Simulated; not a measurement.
## Geometry relaxation of Si$_{3}$N$_{4}$ (part 2 of 2)

Si$_{3}$N$_{4}$ (I-43d, 14 atoms in the cell); DFT, PBE, plane-wave PAW, default files, scalar-relativistic, no spin polarisation; cutoff 420 eV, 6×6×6 k-mesh, Fermi–Dirac smearing of 0.02 eV. Its volume is 0.98 times that of the source entry. It belongs to a series of runs on one base structure; here: volume scaled by 0.98, ions relaxed.

Output, continued
```
--- Relaxed structure (3 steps of the walk, 3 accepted, 0 SCFs on fresh bases) ---
  F+E_penalty+E_count = -6900.33709651 eV   max|allowed force component| = 5.974e-5 eV/Å
  atoms:
    - { symbol: Si, position: [0.25, 0.12499999999999994, 0.875] }
    - { symbol: Si, position: [0.875, 0.24999999999999994, 0.125] }
    - { symbol: Si, position: [0.7499999999999999, 0.37499999999999994, 0.625] }
    - { symbol: Si, position: [0.625, 0.7499999999999999, 0.37499999999999994] }
    - { symbol: Si, position: [0.12499999999999997, 0.875, 0.25] }
    - { symbol: Si, position: [0.37499999999999994, 0.625, 0.7499999999999999] }
    - { symbol: N, position: [0.5604005955303973, 0.5604005955303973, 0.5604005955303973] }
    - { symbol: N, position: [0.43959940446960244, 0.4999999999999999, 0.0] }
    - { symbol: N, position: [0.5000000000000001, 0.0, 0.9395994044696027] }
    - { symbol: N, position: [0.0, 0.43959940446960244, 0.4999999999999999] }
    - { symbol: N, position: [0.9395994044696027, 0.5000000000000001, 0.0] }
    - { symbol: N, position: [0.06040059553039743, 0.06040059553039743, 0.06040059553039743] }
    - { symbol: N, position: [0.0, 0.9395994044696027, 0.5000000000000001] }
    - { symbol: N, position: [0.4999999999999999, 0.0, 0.43959940446960244] }
--- Löwdin populations: 14 sites ---
  site symbol       q [e]
     0     Si      2.5787
     1     Si      2.5787
     2     Si      2.5787
     3     Si      2.5787
     4     Si      2.5787
     5     Si      2.5787
     6      N      5.9556
     7      N      5.9556
     8      N      5.9556
     9      N      5.9556
    10      N      5.9556
    11      N      5.9556
    12      N      5.9556
    13      N      5.9556
  spilling = 0.013793 (of n_electrons = 64.000000)
```

File populations.tsv
```
# site	symbol	l	j	q
# orbitals = lowdin
# n_electrons = 64.000000
# spilling = 0.013793
0	Si	0_3S	-	0.806248
0	Si	1_3P	-	1.772458
1	Si	0_3S	-	0.806248
1	Si	1_3P	-	1.772458
2	Si	0_3S	-	0.806248
2	Si	1_3P	-	1.772458
3	Si	0_3S	-	0.806248
3	Si	1_3P	-	1.772458
4	Si	0_3S	-	0.806248
4	Si	1_3P	-	1.772458
5	Si	0_3S	-	0.806248
5	Si	1_3P	-	1.772458
6	N	0_2S	-	1.370816
6	N	1_2P	-	4.584813
7	N	0_2S	-	1.370816
7	N	1_2P	-	4.584813
8	N	0_2S	-	1.370816
8	N	1_2P	-	4.584813
9	N	0_2S	-	1.370816
9	N	1_2P	-	4.584813
10	N	0_2S	-	1.370816
10	N	1_2P	-	4.584813
11	N	0_2S	-	1.370816
11	N	1_2P	-	4.584813
12	N	0_2S	-	1.370816
12	N	1_2P	-	4.584813
13	N	0_2S	-	1.370816
13	N	1_2P	-	4.584813
```

File rho_z.tsv
```
# z_ang	rho[e/angstrom^3]
# format = dft-planar-average/11
# lattice	-3.215622164	3.215622164	3.215622164
# lattice	3.215622164	-3.215622164	3.215622164
# lattice	3.215622164	3.215622164	-3.215622164
# sites	14
# site	14	2.411716623	3.215622164	-1.607811082
# site	14	-1.607811082	2.411716623	3.215622164
# site	14	0.803905541	3.215622164	1.607811082
# site	14	1.607811082	0.803905541	3.215622164
# site	14	3.215622164	-1.607811082	2.411716623
# site	14	3.215622164	1.607811082	0.803905541
# site	7	1.802036576	1.802036576	1.802036576
# site	7	0.194225494	-0.194225494	3.021396670
# site	7	1.413585588	4.629207752	-1.413585588
# site	7	3.021396670	0.194225494	-0.194225494
# site	7	-1.413585588	1.413585588	4.629207752
# site	7	0.194225494	0.194225494	0.194225494
# site	7	4.629207752	-1.413585588	1.413585588
# site	7	-0.194225494	3.021396670	0.194225494
0.000000	7.735709e-1
0.139241	7.548452e-1
0.278481	7.037240e-1
0.417722	6.309363e-1
0.556962	5.469723e-1
0.696203	4.611463e-1
0.835443	3.819617e-1
0.974684	3.166425e-1
1.113924	2.698079e-1
1.253165	2.424259e-1
1.392405	2.334900e-1
1.531646	2.424259e-1
1.670886	2.698079e-1
1.810127	3.166425e-1
1.949367	3.819617e-1
2.088608	4.611463e-1
2.227848	5.469723e-1
2.367089	6.309363e-1
2.506329	7.037240e-1
2.645570	7.548452e-1
2.784810	7.735709e-1
2.924051	7.548452e-1
3.063292	7.037240e-1
3.202532	6.309363e-1
3.341773	5.469723e-1
3.481013	4.611463e-1
3.620254	3.819617e-1
3.759494	3.166425e-1
3.898735	2.698079e-1
4.037975	2.424259e-1
4.177216	2.334900e-1
4.316456	2.424259e-1
4.455697	2.698079e-1
4.594937	3.166425e-1
4.734178	3.819617e-1
4.873418	4.611463e-1
5.012659	5.469723e-1
5.151899	6.309363e-1
5.291140	7.037240e-1
5.430380	7.548452e-1
```

File v_z.tsv
```
# z_ang	v_es[eV]	v_tot[eV]
# format = dft-planar-average/11
# xc	pbe
# density_cutoff_ev	1680
# datasets	Si=:simpson_from_first_knot:soft	N=:simpson_from_first_knot:soft
# lattice	-3.215622164	3.215622164	3.215622164
# lattice	3.215622164	-3.215622164	3.215622164
# lattice	3.215622164	3.215622164	-3.215622164
# sites	14
# site	14	2.411716623	3.215622164	-1.607811082
# site	14	-1.607811082	2.411716623	3.215622164
# site	14	0.803905541	3.215622164	1.607811082
# site	14	1.607811082	0.803905541	3.215622164
# site	14	3.215622164	-1.607811082	2.411716623
# site	14	3.215622164	1.607811082	0.803905541
# site	7	1.802036576	1.802036576	1.802036576
# site	7	0.194225494	-0.194225494	3.021396670
# site	7	1.413585588	4.629207752	-1.413585588
# site	7	3.021396670	0.194225494	-0.194225494
# site	7	-1.413585588	1.413585588	4.629207752
# site	7	0.194225494	0.194225494	0.194225494
# site	7	4.629207752	-1.413585588	1.413585588
# site	7	-0.194225494	3.021396670	0.194225494
0.000000	-5.258233e-1	-1.328789e1
0.139241	-2.981240e-1	-1.302539e1
0.278481	3.221049e-1	-1.227365e1
0.417722	1.154052e0	-1.116976e1
0.556962	1.994770e0	-9.930448e0
0.696203	2.712982e0	-8.758881e0
0.835443	3.253032e0	-7.766822e0
0.974684	3.570112e0	-7.025402e0
1.113924	3.716804e0	-6.513479e0
1.253165	3.753193e0	-6.217490e0
1.392405	3.734977e0	-6.138993e0
1.531646	3.753193e0	-6.217490e0
1.670886	3.716804e0	-6.513479e0
1.810127	3.570112e0	-7.025402e0
1.949367	3.253032e0	-7.766822e0
2.088608	2.712982e0	-8.758881e0
2.227848	1.994770e0	-9.930448e0
2.367089	1.154052e0	-1.116976e1
2.506329	3.221049e-1	-1.227365e1
2.645570	-2.981240e-1	-1.302539e1
2.784810	-5.258233e-1	-1.328789e1
2.924051	-2.981240e-1	-1.302539e1
3.063292	3.221049e-1	-1.227365e1
3.202532	1.154052e0	-1.116976e1
3.341773	1.994770e0	-9.930448e0
3.481013	2.712982e0	-8.758881e0
3.620254	3.253032e0	-7.766822e0
3.759494	3.570112e0	-7.025402e0
3.898735	3.716804e0	-6.513479e0
4.037975	3.753193e0	-6.217490e0
4.177216	3.734977e0	-6.138993e0
4.316456	3.753193e0	-6.217490e0
4.455697	3.716804e0	-6.513479e0
4.594937	3.570112e0	-7.025402e0
4.734178	3.253032e0	-7.766822e0
4.873418	2.712982e0	-8.758881e0
5.012659	1.994770e0	-9.930448e0
5.151899	1.154052e0	-1.116976e1
5.291140	3.221049e-1	-1.227365e1
5.430380	-2.981240e-1	-1.302539e1
```

Trajectory as extended XYZ (Å, eV, eV/Å), 3 frames, from step=1 to step=3
```
14
Lattice="-3.2156 3.2156 3.2156 3.2156 -3.2156 3.2156 3.2156 3.2156 -3.2156" Properties=species:S:1:pos:R:3:forces:R:3 step=1 energy=-6900.33326
Si    2.4117    3.2156   -1.6078    0.0000   0.0000   0.0000
Si   -1.6078    2.4117    3.2156    0.0000   0.0000   0.0000
Si    0.8039    3.2156    1.6078    0.0000   0.0000   0.0000
Si    1.6078    0.8039    3.2156    0.0000   0.0000   0.0000
Si    3.2156   -1.6078    2.4117    0.0000   0.0000   0.0000
Si    3.2156    1.6078    0.8039    0.0000   0.0000   0.0000
N     1.8098    1.8098    1.8098   -0.0415  -0.0415  -0.0415
N     0.2019   -0.2019    3.0137   -0.0415   0.0415   0.0415
N     1.4059    4.6215   -1.4059    0.0415   0.0415  -0.0415
N     3.0137    0.2019   -0.2019    0.0415  -0.0415   0.0415
N    -1.4059    1.4059    4.6215   -0.0415   0.0415   0.0415
N     0.2019    0.2019    0.2019   -0.0415  -0.0415  -0.0415
N     4.6215   -1.4059    1.4059    0.0415  -0.0415   0.0415
N    -0.2019    3.0137    0.2019    0.0415   0.0415  -0.0415
14
Lattice="-3.2156 3.2156 3.2156 3.2156 -3.2156 3.2156 3.2156 3.2156 -3.2156" Properties=species:S:1:pos:R:3:forces:R:3 step=2 energy=-6900.33529
Si    2.4117    3.2156   -1.6078    0.0000   0.0000   0.0000
Si   -1.6078    2.4117    3.2156    0.0000   0.0000   0.0000
Si    0.8039    3.2156    1.6078    0.0000   0.0000   0.0000
Si    1.6078    0.8039    3.2156    0.0000   0.0000   0.0000
Si    3.2156   -1.6078    2.4117    0.0000   0.0000   0.0000
Si    3.2156    1.6078    0.8039    0.0000   0.0000   0.0000
N     1.8073    1.8073    1.8073   -0.0285  -0.0285  -0.0285
N     0.1995   -0.1995    3.0161   -0.0285   0.0285   0.0285
N     1.4083    4.6239   -1.4083    0.0285   0.0285  -0.0285
N     3.0161    0.1995   -0.1995    0.0285  -0.0285   0.0285
N    -1.4083    1.4083    4.6239   -0.0285   0.0285   0.0285
N     0.1995    0.1995    0.1995   -0.0285  -0.0285  -0.0285
N     4.6239   -1.4083    1.4083    0.0285  -0.0285   0.0285
N    -0.1995    3.0161    0.1995    0.0285   0.0285  -0.0285
14
Lattice="-3.2156 3.2156 3.2156 3.2156 -3.2156 3.2156 3.2156 3.2156 -3.2156" Properties=species:S:1:pos:R:3:forces:R:3 step=3 energy=-6900.33710
Si    2.4117    3.2156   -1.6078    0.0000   0.0000   0.0000
Si   -1.6078    2.4117    3.2156    0.0000   0.0000   0.0000
Si    0.8039    3.2156    1.6078    0.0000   0.0000   0.0000
Si    1.6078    0.8039    3.2156    0.0000   0.0000   0.0000
Si    3.2156   -1.6078    2.4117    0.0000   0.0000   0.0000
Si    3.2156    1.6078    0.8039    0.0000   0.0000   0.0000
N     1.8020    1.8020    1.8020   -0.0001  -0.0001  -0.0001
N     0.1942   -0.1942    3.0214   -0.0001   0.0001   0.0001
N     1.4136    4.6292   -1.4136    0.0001   0.0001  -0.0001
N     3.0214    0.1942   -0.1942    0.0001  -0.0001   0.0001
N    -1.4136    1.4136    4.6292   -0.0001   0.0001   0.0001
N     0.1942    0.1942    0.1942   -0.0001  -0.0001  -0.0001
N     4.6292   -1.4136    1.4136    0.0001  -0.0001   0.0001
N    -0.1942    3.0214    0.1942    0.0001   0.0001  -0.0001
```

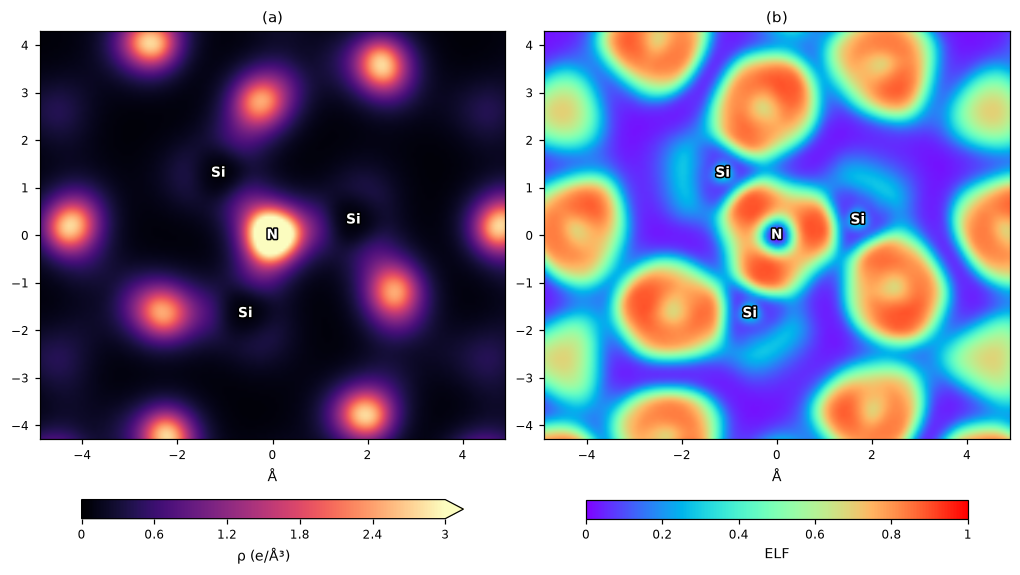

**Figure 1.** (a) valence electron density; (b) electron localisation function on the (111) plane of the conventional cell. Away from the nuclei the density in this plane falls to 0.05 e/Å³ at its lowest. The plotted fields are those of the smooth pseudo-waves, so they aren't physical inside the PAW spheres.

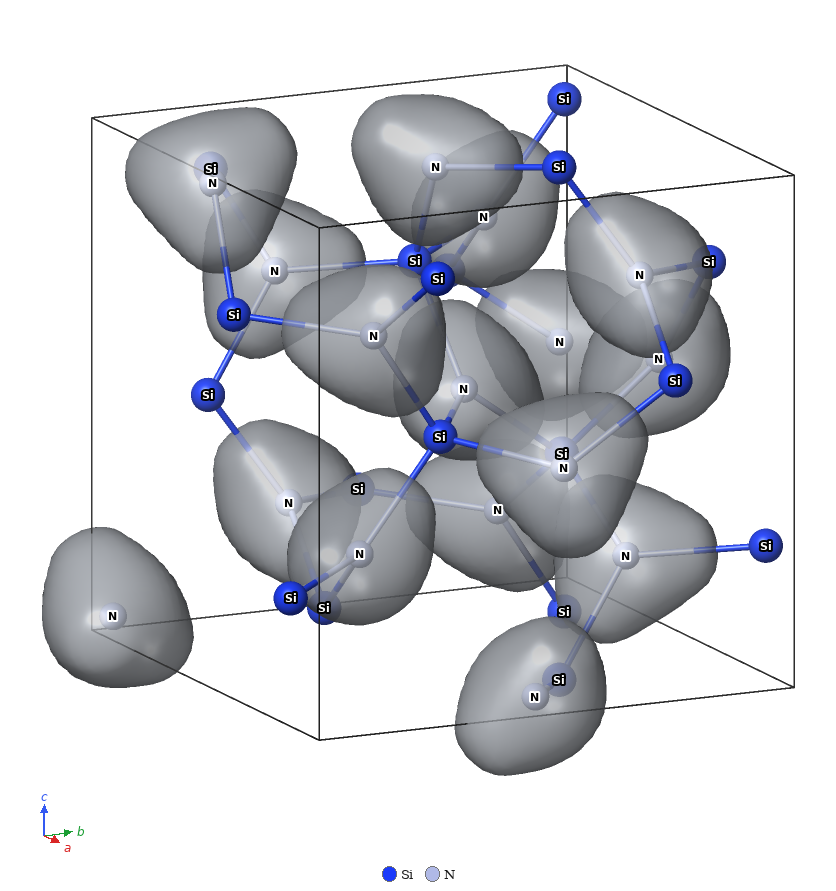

**Figure 2.** Isosurface of the valence electron density at 0.6 e/Å³ (grey), seen at an oblique angle. Sticks mark near contacts. The outline is the cell set on symmetry axes. At this value the density breaks into separate islands; it holds about 60 % of the electrons treated as valence. On the grid the lowest density along these lines, outside the cores, is 0.86 e/Å³ (Si–N, 1.74 Å).

This output came from the following input.

Input file
```yaml
crystal:
  lattice:
    - [-3.2156221641, 3.2156221641, 3.2156221641]
    - [3.2156221641, -3.2156221641, 3.2156221641]
    - [3.2156221641, 3.2156221641, -3.2156221641]
  atoms:
    - { symbol: Si, position: [0.25, 0.125, 0.875] }
    - { symbol: Si, position: [0.875, 0.25, 0.125] }
    - { symbol: Si, position: [0.75, 0.375, 0.625] }
    - { symbol: Si, position: [0.625, 0.75, 0.375] }
    - { symbol: Si, position: [0.125, 0.875, 0.25] }
    - { symbol: Si, position: [0.375, 0.625, 0.75] }
    - { symbol: "N", position: [0.5628, 0.5628, 0.5628] }
    - { symbol: "N", position: [0.4372, 0.5, 0.0] }
    - { symbol: "N", position: [0.5, 0.0, 0.9372] }
    - { symbol: "N", position: [0.0, 0.4372, 0.5] }
    - { symbol: "N", position: [0.9372, 0.5, 0.0] }
    - { symbol: "N", position: [0.0628, 0.0628, 0.0628] }
    - { symbol: "N", position: [0.0, 0.9372, 0.5] }
    - { symbol: "N", position: [0.5, 0.0, 0.4372] }
kpoints:
  mp_grid: { grid: [6, 6, 6] }
scf:
  occupations: { method: fermi_dirac, width: 0.02 }
hamiltonian:
  xc: pbe
  pseudopotentials: { kind: paw }
output:
  forces: true
  stress: true
  populations: true
  efg:
    quadrupole_moments_barn: { "N": 0.02044 }
    contact_densities: true
  write_density: true
  write_potential: true
  elf: true
  volumetric_format: npy
relax:
  f_tol: 0.02
  max_steps: 60
```

Launched with:
```bash
dft run input.yaml --threads 4 --pin off --max-ram 8192MiB --backend cpu --events-out ev --progress --plain --runs-dir out
```

Results in brief

- outcome: converged
- space group (tolerance 0.01 Å): I-43d (220)
- electrons treated: 64
- free energy: −6900.3371 eV
- Fermi energy: 11.692 eV
- gap on the k-point mesh: 4.16 eV
- pressure: 7.25 GPa
- final volume: 133.00 Å³
- field gradient V_zz (10²¹ V/m²): Si 0.0106, Si 0.0106, Si 0.0106, Si 0.0106, Si 0.0106, Si 0.0106, N −5.60, N −5.60 (the first 8 of 14 sites)
- largest force (length of the vector) at the end: under 0.001 eV/Å
- final cell: a = 5.570 Å, b = 5.570 Å, c = 5.570 Å, α = 109.47°, β = 109.47°, γ = 109.47°
- hardware: 4 threads of Arm Neoverse V1, 24 GiB of memory available, shared host
- wall time: 9.5 s (CPU time 33 s)
- peak memory: 0.5 GiB

Remarks

The program warns: the SCF threshold is looser than advised for the printed stress. The cell is under a pressure of 7.3 GPa at this level, so it is not at its volume of zero pressure.
